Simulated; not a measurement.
# Run report: CsCaH$_{3}$, geometry relaxation

The run: geometry relaxation of CsCaH$_{3}$ (I4mm, 5 atoms in the cell). Method and program: DFT PBE, scalar-relativistic, plane waves, PAW, no spin polarisation.

The structure was made by swapping elements on the sites of another compound; it need not be a known phase. It belongs to a series of runs on one base structure; here: CeGa3Cu type (I4mm, No. 107).

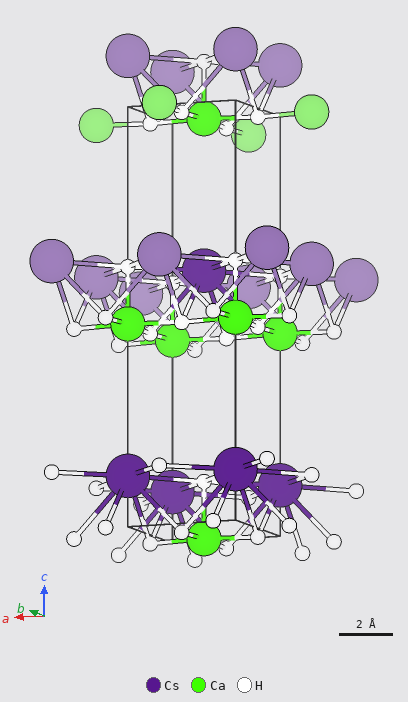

The structure as given in the input (ball-and-stick view of the cell 2 times as large as that of the calculation, set on its symmetry axes, seen at an oblique angle; neighbours outside the cell are drawn fainter).

Summary

| quantity | value |
| --- | --- |
| outcome | converged |
| space group (tolerance 0.01 Å) | I4mm (107) |
| electrons treated | 22 |
| free energy | −7536.5002 eV |
| Fermi energy | 1.680 eV |
| gap on the k-point mesh | 2.73 eV |
| pressure | 0.02 GPa |
| final volume | 163.09 Å³ |
| largest force (length of the vector) at the end | 0.002 eV/Å |
| final cell | a = 8.745 Å, b = 8.745 Å, c = 8.745 Å, α = 150.37°, β = 150.37°, γ = 42.40° |
| hardware | 1 thread of Arm Neoverse V2, 24 GiB of memory available, shared host |
| wall time | 35 s |
| peak memory | 0.47 GiB |

Remarks

Warnings of the run: the exchange-correlation potential is rough where the density is thin.

The input
```yaml
crystal:
  lattice:
    - [-2.2362627013, 2.2362627013, 8.1532703373]
    - [2.2362627013, -2.2362627013, 8.1532703373]
    - [2.2362627013, 2.2362627013, -8.1532703373]
  atoms:
    - { symbol: Cs, position: [0.1212037312, 0.1212037312, 0.0] }
    - { symbol: Ca, position: [0.4829179412, 0.4829179412, 0.0] }
    - { symbol: H, position: [0.9788320017, 0.4788320017, 0.5] }
    - { symbol: H, position: [0.4788320017, 0.9788320017, 0.5] }
    - { symbol: H, position: [0.6188143242, 0.6188143242, 0.0] }
basis:
  ecutwfc: 420
kpoints:
  mp_grid: { grid: [8, 8, 8] }
hamiltonian:
  xc: pbe
scf:
  occupations: { method: gaussian, width: 0.02 }
output:
  forces: true
  stress: true
  eigenvalues: true
  write_density: true
  write_potential: true
  elf: true
  volumetric_format: npy
relax:
  adjacent_minimum: "off"
  f_tol: 0.01
  max_steps: 80
  cell: { stress_tol: 0.05 }
```

Launched with:
```bash
dft run input.yaml --threads 1 --pin off --max-ram 2560MiB --backend cpu --events-out ev --progress --plain --runs-dir out
```

The program's output
```
basis.fft_grid_basis auto: the FFT boxes are laid along the combinations [[1, -1, 0], [0, 1, 0], [1, 0, 1]] of the cell's own vectors, 6.325, 8.745 and 4.473 Å long. The dense box has 45×60×30 points. Along the cell's own vectors, as sized, it would have 60×60×60, 2.67 times as many. Of the 8 symmetry operations that the crystal satisfies within crystal.symmetry.tolerance (time reversal apart; of a slab, those that keep its plane) the dense box along the cell's own vectors carries 8, and the one as laid loses 7 of those. basis.fft_grid_basis: typed keeps the cell's own vectors: state it where this run's energies or levels are differenced outside the engine with another run's, or held beside a run that keeps those vectors. Those combinations have planes normal to reciprocal vector 3, as the cell's own vectors have. Each planar average written beside output.write_density, output.write_potential has a row for each plane of the box: 30. The volumetric files lie along those combinations, not along the cell's own vectors: a cube or XSF file states them, and fields.json those of NumPy files.
Engine: dft, aarch64-unknown-linux-gnu
Pseudopotentials: kind: paw
Pseudopotential: Cs, paw, valence charge 9, recommended cutoff 420 eV (normal), Cs.paw
Pseudopotential: Ca, paw, valence charge 10, recommended cutoff 420 eV (normal), Ca.paw
Pseudopotential: H, paw, valence charge 1, recommended cutoff 420 eV (normal), H.paw
Functional definition: PBE
  parameter kappa = 0.804
  parameter beta = 0.06672455060314922
  exchange = pbe_x(kappa = kappa, mu = beta*pi^2/3)
  correlation = pbe_c(beta = beta)
Crystal: 5 atoms, lattice volume = 163.094 Å³
Basis set: ecut = 420 eV, 3195 PW (Γ), FFT grids on a1−a2, a2, a1+a3, exchange–correlation on 90×120×60 points (8 copies of the dense FFT grid, shifted against one another)
Bands: 16, of which v1, the nominal top of the filled ones, is band 11 counted from 1 (10 counted from 0)
Symmetry: 8 space group operations
Space group: I4mm (ITA 107), of the structure as read, at distance tolerance 5.5e-5 Å
k-points: 59 of 512 (time reversal used)
Non-local potential: Cs, projectors of the file, l = 0: 3, l = 1: 2, l = 2: 2, l = 3: 2
Non-local potential: Ca, projectors of the file, l = 0: 3, l = 1: 2, l = 2: 2
Non-local potential: H, projectors of the file, l = 0: 2, l = 1: 1
PAW form: soft (Blöchl's): semilocal exchange-correlation on the pseudo side does not see the compensation charge
PAW one-centre angular grid: Cs, 194 points (default); XC on 64 Gauss nodes
PAW one-centre angular grid: Ca, 110 points (default); XC on 64 Gauss nodes
PAW one-centre angular grid: H, 110 points (default); XC on 64 Gauss nodes
Initial density: superposition of atomic densities (neutral atoms: chi_scale 0, normalization atom), corrected by the library's trained network
Initial wavefunctions: pseudopotential atomic-orbital guess
Functional: x = pbe(κ = 0.804, μ = 0.2195149727645171), c = pbe(β = 0.06672455060314922)
SCF iter   1: F=—  HF=-7536.499022 eV  |F-HF|=—  |Δ(HF+E_count)|=         —  Δρ=1.68e-3  dr2=1.17e-2  ethr=1.77e-3  ⟨swp⟩=8.9  Hψ=6911  notcnv=0
preconditioner: auto → Resta (q_TF=auto, 1.954 Å⁻¹)  ε∞=2.4  [insulator: Δε(μ)=2.702 eV  Ē_g=8.651 eV  σ=0.020 eV  W_gap=1.00  n_scr=20 (ndim 8)  ℏωp=10.1 eV  f_vac=0.319  D(μ)=0.00/eV (n_scr^D=0)  ε∞_Penn≈2.4]
SCF iter   2: F=—  HF=-7536.498844 eV  |F-HF|=—  |Δ(HF+E_count)|=   1.79e-4  Δρ=6.78e-4  dr2=2.89e-3  ethr=5.30e-5  ⟨swp⟩=2.8  Hψ=2001  notcnv=0  defer=59
SCF iter   3: F=—  HF=-7536.500075 eV  |F-HF|=—  |Δ(HF+E_count)|=   1.23e-3  Δρ=2.03e-4  dr2=2.23e-4  ethr=1.31e-5  ⟨swp⟩=2.2  Hψ=1348  notcnv=0  defer=59
SCF iter   4: F=—  HF=-7536.500208 eV  |F-HF|=—  |Δ(HF+E_count)|=   1.33e-4  Δρ=6.48e-5  dr2=1.25e-5  ethr=1.02e-6  ⟨swp⟩=2.1  Hψ=1537  notcnv=0  defer=59
SCF iter   5: F=—  HF=-7536.500187 eV  |F-HF|=—  |Δ(HF+E_count)|=   2.12e-5  Δρ=1.64e-5  dr2=6.90e-7  ethr=5.70e-8  ⟨swp⟩=2.0  Hψ=1604  notcnv=0  defer=59
SCF iter   6: F=-7536.500187 eV  HF=-7536.500187 eV  |F-HF|=3.37e-8  |Δ(HF+E_count)|=   3.46e-7  Δρ=5.16e-6  dr2=4.83e-8  ethr=4.55e-10  ⟨swp⟩=14.1  Hψ=7396  notcnv=0
SCF 1 converged in 6 iterations: F = -7536.500187 eV  dr2 = 4.83e-8
  greatest PAW one-centre occupation: 0.995 electrons in one spin orbital (limit 2), on the Ca atom at site 1 (counted from 0), in its partial waves of l = 0
relax step   1: F+E_penalty+E_count = -7536.50018707 eV  Δ(F+E_penalty+E_count) = +0.000e0 eV  max|allowed force component| = 1.565e-3 eV/Å  Δτ_max = 0.0000 Å  P = +0.020 GPa  Ω = 163.094 Å³  (6 SCF iters, dr2 threshold 1.00e-7 eV, accepted)
Initial density: handed on by an earlier stage of this run
Initial wavefunctions: pseudopotential atomic-orbital guess (no wavefunctions were taken with the density)
iter 1 solved again at ethr=8.64e-8 eV; its pass at ethr=3.10e-3 eV (dr2=1.90e-5 eV) is discarded
SCF iter   1: F=—  HF=-7536.500210 eV  |F-HF|=—  |Δ(HF+E_count)|=         —  Δρ=5.24e-6  dr2=4.81e-8  ethr=8.64e-8  ⟨swp⟩=3.6  Hψ=9817  notcnv=0
preconditioner: auto → Resta (q_TF=auto, 1.954 Å⁻¹)  ε∞=2.3  [insulator: Δε(μ)=2.730 eV  Ē_g=8.672 eV  σ=0.020 eV  W_gap=1.00  n_scr=20 (ndim 8)  ℏωp=10.1 eV  f_vac=0.319  D(μ)=0.00/eV (n_scr^D=0)  ε∞_Penn≈2.3]
SCF iter   2: F=—  HF=-7536.500187 eV  |F-HF|=—  |Δ(HF+E_count)|=   2.29e-5  Δρ=2.31e-6  dr2=1.20e-8  ethr=2.18e-10  ⟨swp⟩=2.2  Hψ=1603  notcnv=0
SCF iter   3: F=—  HF=-7536.500187 eV  |F-HF|=—  |Δ(HF+E_count)|=   2.27e-8  Δρ=7.86e-7  dr2=1.82e-9  ethr=5.46e-11  ⟨swp⟩=2.0  Hψ=1144  notcnv=0
SCF iter   4: F=—  HF=-7536.500187 eV  |F-HF|=—  |Δ(HF+E_count)|=   4.73e-9  Δρ=1.33e-7  dr2=5.30e-11  ethr=8.26e-12  ⟨swp⟩=2.2  Hψ=1365  notcnv=0
SCF iter   5: F=-7536.500187 eV  HF=-7536.500187 eV  |F-HF|=1.09e-11  |Δ(HF+E_count)|=  1.05e-10  Δρ=4.47e-8  dr2=5.90e-12  ethr=1.00e-12  ⟨swp⟩=6.5  Hψ=4397  notcnv=0
SCF 2 converged in 5 iterations: F = -7536.500187 eV  dr2 = 5.90e-12
relax step   2: F+E_penalty+E_count = -7536.50018709 eV  Δ(F+E_penalty+E_count) = -1.934e-8 eV  max|allowed force component| = 1.546e-3 eV/Å  Δτ_max = 0.0000 Å  P = +0.020 GPa  Ω = 163.094 Å³  stress off target by 2.98e-2 GPa  SCF on the basis re-selected at this cell (its energy is not comparable with the rows above)  (5 SCF iters)
```

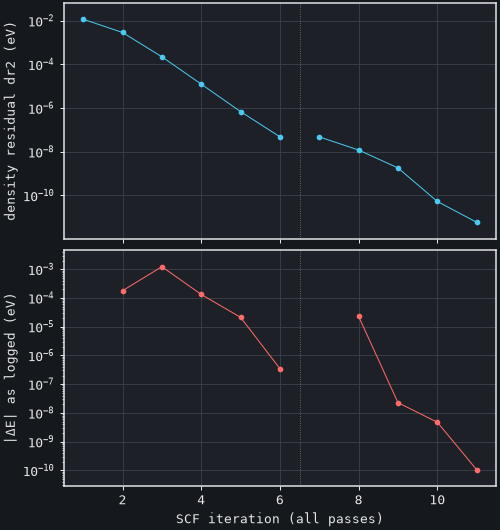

Convergence of the self-consistent field: density residual dr2 and size of the energy change against the SCF iteration. The dotted lines part the SCF passes of the relaxation: geometry steps, rejected trials and re-solves on a re-selected basis. The passes take 6 and 5 iterations.

```
basis re-selected at this cell: Δ(F+E_penalty+E_count) = -1.934e-8 eV, ΔP = +0.000 GPa vs the last step (what re-selecting the basis moved, of the pressure what is left beyond the Pulay correction that the steps carried, after the strain that the cell walked since its last selection, with what the two solves' SCF thresholds leave and, on support functions, any second-order correction that the steps lacked; it is no measure of the basis error at this ecutwfc). This SCF's stress stands 2.98e-2 GPa from its target on what of the cell is left free (relax.cell.stress_tol is 5.00e-2 GPa) and its largest allowed force component is 1.55e-3 eV/Å (relax.f_tol is 1.00e-2 eV/Å): within both
WARN: The input density's exchange-correlation potential varies sharply where the density is thin. Do not read a vacuum level from v_tot or v_xc, or from such a field of the output density. On a cell that repeats whose density bears no net charge and no dipole along the vacuum's axis use v_es (v_loc + v_h of the components); under efield.dipole_correction with no amplitude use v_es + v_field, which holds any external_charges[].barrier, or the levels of the report's work_function block, which leave it out; under a non-zero efield.amplitude the vacuum is tilted and has no level; on a cell that repeats and bears such a dipole with no correction it is tilted too, and efield.dipole_correction with no amplitude gives each side of its ramp a level where efield: is served; in a cell that repeats whose density bears a net charge (total_charge, or a fill off its count) it is curved and has none; of a slab under crystal.periodic whose density bears no net charge use v_es, which has a level on each side, short of where the two are joined; of another it falls or rises all the way out and has none; of a slab beside external_charges read slab_vacuum_level instead, which it has where they leave it neutral. The grid or the basis barely resolves most such structure, and the values can differ between equally converged runs; as a rule a tighter scf.convergence.dr2_threshold does not remove it. Where the density itself ripples (under the LDA too) a higher basis.ecutwfc lessens it. The files hold the spikes' plane waves up to the density's cutoff. Files: v_tot and the like, and their columns of v_z.tsv (output.write_potential); v_xc and the like, and their columns of v_comp_z.tsv (output.write_potential_components); where files of the output density stand in their place, no point of their own thin density is over the threshold below, and this is of outcome.potential() and, of a run that writes arrays (npy), the arrays of these names. Measured: with its Gaussian average of σ = 0.25 Å subtracted twice, the exchange-correlation potential is over 0.1 eV at 6772 of the grid points where the equally averaged density (valence and model cores) is under 1e-3 e/Å³, and 0.814 eV at the most among them, at an averaged density of 6.4e-4 e/Å³. See output.write_potential in the manual, Limitations
SCF converged after 5 iterations
Free energy (F): -7536.500187 eV
Harris-Foulkes:  -7536.500187 eV  (|F-HF|=1.09e-11)
Internal energy: -7536.500187 eV  (E = F + TS)
E sigma→0 (E₀):  -7536.500187 eV
Fermi energy:    1.680473 eV
--- Per-component energies (eV) ---
  E_band       = -283.784102
  E_kinetic    = 459.926221
  E_local      = -1807.644128  (includes V_loc(G=0)·N_el)
  E_nonlocal   = 97.729012
  E_hartree    = 692.894841
  E_xc         = -338.743396
  E_vxc        = -332.652100  (∫ρ·V_xc dr)
  E_paw        = -5926.394486  (= ΣΔE_a)
  E_vpaw       = -86.929378  (= ΣTr[D̂ρ^β])
  E_aug_tail   = -0.003436  (compensation charges beyond the density's cutoff)
  E_ewald      = -714.264815
  E_smearing   = -0.000000  (= −TS)
  E_closure    = -0.000000  (closes the sum)
  Σ components = -7536.500187   (vs F -7536.500187, Δ=0.00e0)
--- Forces (eV/Å), atoms counted from 1 ---
  atom   1  Cs    -0.00000000    -0.00000000    -0.00050334
  atom   2  Ca     0.00000000    -0.00000000     0.00146583
  atom   3  H      0.00000000    -0.00000000     0.00029108
  atom   4  H     -0.00000000     0.00000000     0.00029108
  atom   5  H     -0.00000000     0.00000000    -0.00154660
  max |Σ_I F_I| component: 1.96e-6 eV/Å
--- Stress (GPa, compression-positive) ---
        0.015327       0.000000       0.000000
        0.000000       0.015327      -0.000000
        0.000000       0.000000       0.029762
  P = ⅓ Tr σ = 0.0201 GPa (0.201 kbar)
--- Band table (eV; the first three rows and the last of 59) ---
  k-point 0: bands = ["-38.8978", "-20.3667", "-20.0080", "-19.8522", "-19.8522", "-7.3473", "-6.9754", "-6.9754", "-1.9396", "-0.3703", "-0.2756", "3.3750", "5.1655", "5.3169", "5.7362", "5.7362"]
  k-point 1: bands = ["-38.8975", "-20.3574", "-20.0102", "-19.8570", "-19.8553", "-7.3241", "-7.0643", "-7.0377", "-1.7052", "-0.2325", "-0.1928", "3.4967", "4.9299", "5.2240", "5.5652", "5.8689"]
  k-point 2: bands = ["-38.8967", "-20.3346", "-20.0138", "-19.8686", "-19.8650", "-7.2769", "-7.2238", "-7.1819", "-1.1228", "-0.1312", "0.0064", "3.7722", "4.6656", "5.0412", "5.0580", "5.6987"]
  k-point 58: bands = ["-38.8978", "-20.3667", "-20.0080", "-19.8522", "-19.8522", "-7.3494", "-6.9754", "-6.9754", "-1.8926", "-0.4066", "-0.2767", "3.0452", "5.3546", "5.7020", "5.7020", "5.9643"]
--- Relaxed structure (1 steps of the walk, 1 accepted, 1 SCFs on fresh bases) ---
  F+E_penalty+E_count = -7536.50018709 eV   max|allowed force component| = 1.546e-3 eV/Å   (the final SCF, on the basis selected at the relaxed cell)
  cell:  # Å, volume = 163.0938 Å³
    - [-2.2362627013, 2.2362627013, 8.1532703373]
    - [2.2362627013, -2.2362627013, 8.1532703373]
    - [2.2362627013, 2.2362627013, -8.1532703373]
  atoms:
    - { symbol: Cs, position: [0.12120373120000001, 0.12120373120000001, 0.0] }
    - { symbol: Ca, position: [0.4829179412, 0.4829179412, 0.0] }
    - { symbol: H, position: [0.9788320017, 0.47883200169999995, 0.5] }
    - { symbol: H, position: [0.47883200169999995, 0.9788320017, 0.5] }
    - { symbol: H, position: [0.6188143242, 0.6188143242, 0.0] }
```

Trajectory as extended XYZ (Å, eV, eV/Å), 2 frames, from step=1 to step=2
```
5
Lattice="-2.2363 2.2363 8.1533 2.2363 -2.2363 8.1533 2.2363 2.2363 -8.1533" Properties=species:S:1:pos:R:3:forces:R:3 step=1 energy=-7536.50019 pressure_GPa=0.02
Cs    0.0000    0.0000    1.9764    0.0000   0.0000  -0.0006
Ca    0.0000    0.0000    7.8747    0.0000   0.0000   0.0015
H     0.0000    2.2363    7.8081    0.0000   0.0000   0.0003
H     2.2363    0.0000    7.8081    0.0000   0.0000   0.0003
H     0.0000    0.0000   10.0907    0.0000   0.0000  -0.0016
5
Lattice="-2.2363 2.2363 8.1533 2.2363 -2.2363 8.1533 2.2363 2.2363 -8.1533" Properties=species:S:1:pos:R:3:forces:R:3 step=2 energy=-7536.50019 pressure_GPa=0.02
Cs    0.0000    0.0000    1.9764    0.0000   0.0000  -0.0005
Ca    0.0000    0.0000    7.8747    0.0000   0.0000   0.0015
H     0.0000    2.2363    7.8081    0.0000   0.0000   0.0003
H     2.2363    0.0000    7.8081    0.0000   0.0000   0.0003
H     0.0000    0.0000   10.0907    0.0000   0.0000  -0.0015
```

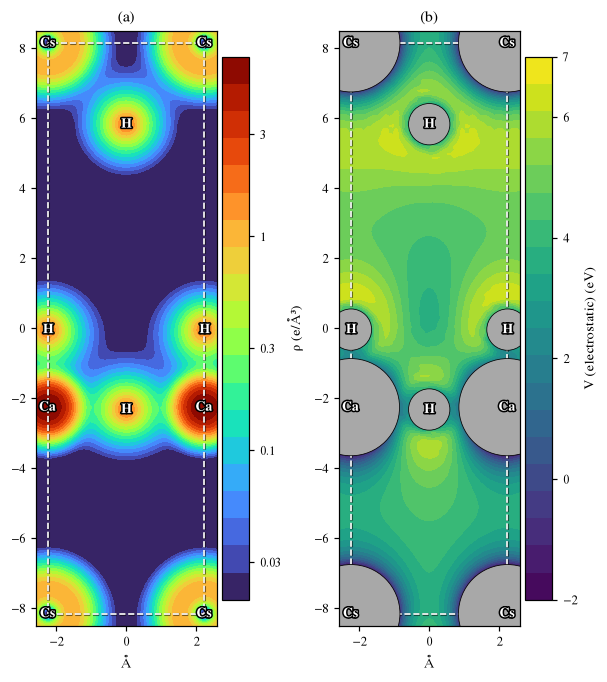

(a) valence electron density; (b) electrostatic potential (local pseudopotential plus Hartree) felt by an electron on the (100) plane of the conventional cell. Grey discs, where drawn, cover atomic cores. The plane passes through Cs, Ca and H nuclei. Ca–H (2.22 Å): the density is about 0.27 e/Å³ at the midpoint, with its minimum of 0.23 e/Å³ about 1.3 Å from Ca. Cs–H (3.22 Å): ρ is about 0.09 e/Å³ halfway, with its minimum of 0.06 e/Å³ about 1.9 Å from Cs. The density dies away to nearly zero in the voids. Outside the cores the potential energy rises away from the atoms and is highest about 1.0 Å from the nearest atoms; outside the discs it spans about 8 eV, and its zero is arbitrary. In a PAW calculation such maps are meaningful between the atoms, not at the nuclei.

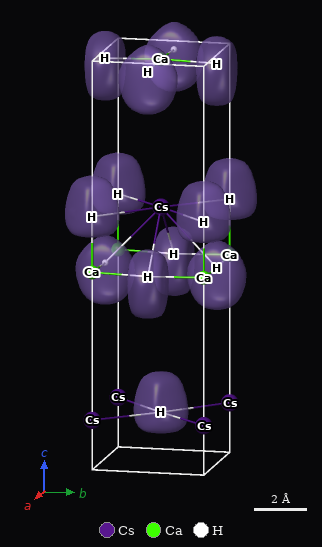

Isosurface of the electron localisation function at 0.8 (purple), seen slightly off an axis. Core shells and regions of very low density are left out. Sticks mark near contacts. The outline is the cell set on symmetry axes. Profiles from the grid: Ca–H (2.22 Å): the ELF climbs to about 1 towards the hydrogen, as it does in any bond to H. Cs–H (3.16 Å): the ELF climbs to about 1 towards the hydrogen.
